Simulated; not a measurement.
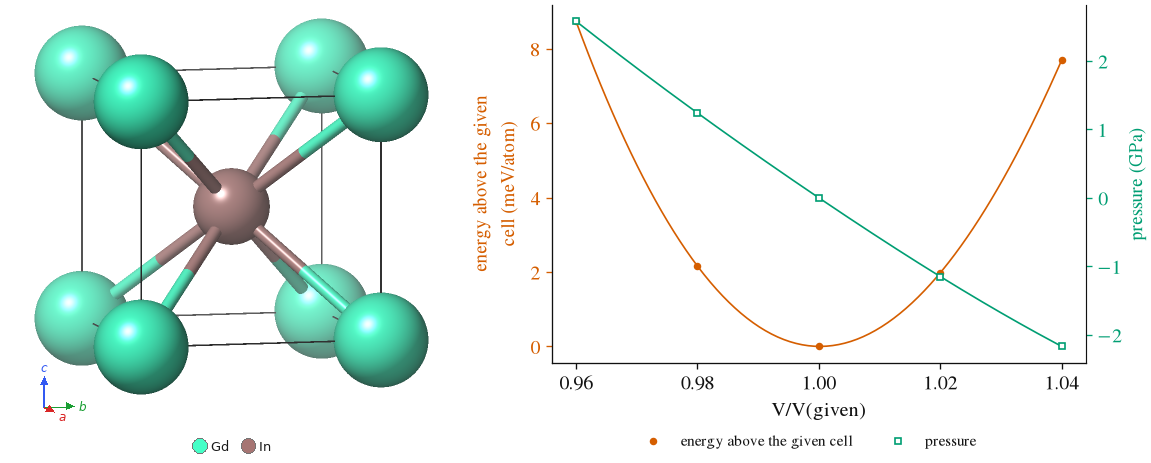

The figure shows the energy above the given cell and pressure against V/V(given) for GdIn, space group Pm-3m (No. 221) (cell built by us, not taken from a database). The conventional cell is drawn beside the plot.

Cell as given: a = 3.802 Å, b = 3.802 Å, c = 3.802 Å, α = 90.00°, β = 90.00°, γ = 90.00°; 2 atoms.

Calculation: plane-wave density functional theory, PAW datasets, Gaussian smearing 0.05 eV: equation of state, the given zero-pressure cell scaled in volume with shape and atoms relaxed (as far as symmetry leaves them free). Level: r2SCAN+U, collinear spin. Hubbard U_eff: Gd 4 eV. The state reached is ferromagnetic.

- exact exchange fraction: 0
- fraction rule: fixed
- exchange screening: 0 1/Å
- wave cutoff: 500 eV
- k mesh: 8×8×8

V(given) is 27.47 Å³/atom.

**Where is the energy above the given cell lowest, and are there other minima?**

The lowest computed point is at V/V(given) 1.00 (0.00 meV/atom), and no other minimum shows.

**What does the pressure do across the range?**

It falls from 2.58 GPa at V/V(given) 0.96 to −2.17 GPa at 1.04, and changes sign near 1.00.

Caveats: filled bands differ between k-points; no spin-orbit coupling, which matters for these elements; not tested for a lower state; state of the open shells carried from another run.

The computed values:

```csv
V/V(given),energy above the given cell (meV/atom),pressure (GPa)
0.96,8.74,2.58
0.98,2.16,1.24
1.00,0.00,0.00
1.02,1.98,-1.15
1.04,7.70,-2.17
```

Time and hardware: 5 of the runs behind this (r2SCAN+U single point; inputs of 2 atoms) needed 13 to 18 s of wall time each (median 15 s), on 4 threads of Intel Xeon Platinum 8259CL (Skylake/Cascade Lake). Launch command: `dft run input.yaml --threads 4 --pin off --max-ram 6144MiB --backend cpu --events-out ev --progress --plain --runs-dir out`. The hosts were shared, and the program was a development build.
